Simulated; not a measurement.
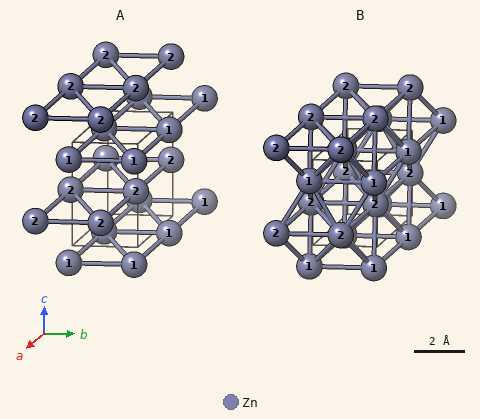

Two geometries of crystalline Zn (a generated structure, set up in P6_3/mmc), drawn at one scale. One is the start of a relaxation, the other its converged end. Style: ball-and-stick. Shown: the cell of the calculation, repeated 3 × 2 × 2 with one cell outlined, from a free direction.

Method: DFT, PBE, PAW with the program's default frozen-core files, scalar-relativistic. (plane-wave cutoff 420 eV; k-point mesh 18 × 18 × 10; occupations fermi dirac; smearing width 0.08 eV; no spin polarisation; cell and atoms relaxed; force threshold 0.005 eV/Å; at most 80 steps)

Which geometry has the lower energy?

Structure A is the relaxed one. Case: cell and atoms relaxed from a first guess. After 12 accepted moves (16 points after the start) the energy has fallen by 0.338 eV per cell of the calculation. All forces vanish by symmetry, so only the cell relaxes. Pressure: 22.94 GPa at the start and 0.01 GPa at the end. The line search rejected the trial step at point 7 of the run, counted from 0. The SCF was repeated 3 times at an unchanged geometry on a basis and grid sized afresh for the cell, which shifted the energy by 18.2 meV per cell of the calculation at most. No atom moves by more than 0.005 Å relative to the cell. The volume changes by +24.2 %, with a = b 2.600 → 2.635 Å (+1.4 %), c 4.212 → 5.093 Å (+20.9 %). Some distances before and after: Zn1–Zn2 2.586 → 2.966 Å, Zn1–Zn1 2.600 → 2.635 Å. The space group stays P6_3/mmc (No. 194). The run took roughly 80 core-seconds on a shared host.
